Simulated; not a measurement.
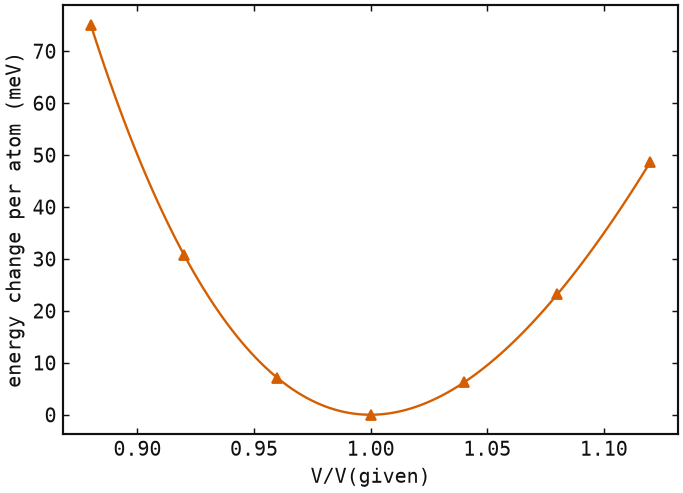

The plot gives the computed energy change per atom against V/V(given).

Computed with an electronic-structure code: plane-wave DFT, scalar-relativistic PAW made under PBE with cores redone for the functional, no dispersion; the given relaxed cell is scaled uniformly, energy at zero smearing counts from the unscaled cell, pressure at the given Fermi-Dirac smearing is positive in compression. Level: revPBE, no spin polarisation.

For which of these solids was it computed?
A. Bi, Fd-3m (No. 227), 49.7 Å³/atom
B. Sr, Im-3m (No. 229), 57.1 Å³/atom
C. Be, Fm-3m (No. 225), 8.1 Å³/atom

A, Bi: energy change per atom from 0.00 meV to 75.07 meV, V0 49.73 Å³/atom, B0 26.7 GPa. The others give: Be, energy change per atom from 0.00 meV to 49.70 meV, V0 8.052 Å³/atom, B0 117 GPa; Sr, energy change per atom from 0.00 meV to 28.88 meV, V0 56.74 Å³/atom, B0 10.4 GPa.

Timing: 21 timed runs behind this (revPBE equation of state) needed 0.45 to 2.7 s of wall time each (median 0.63 s), on 2 threads (processor not recorded). The program was a development build.
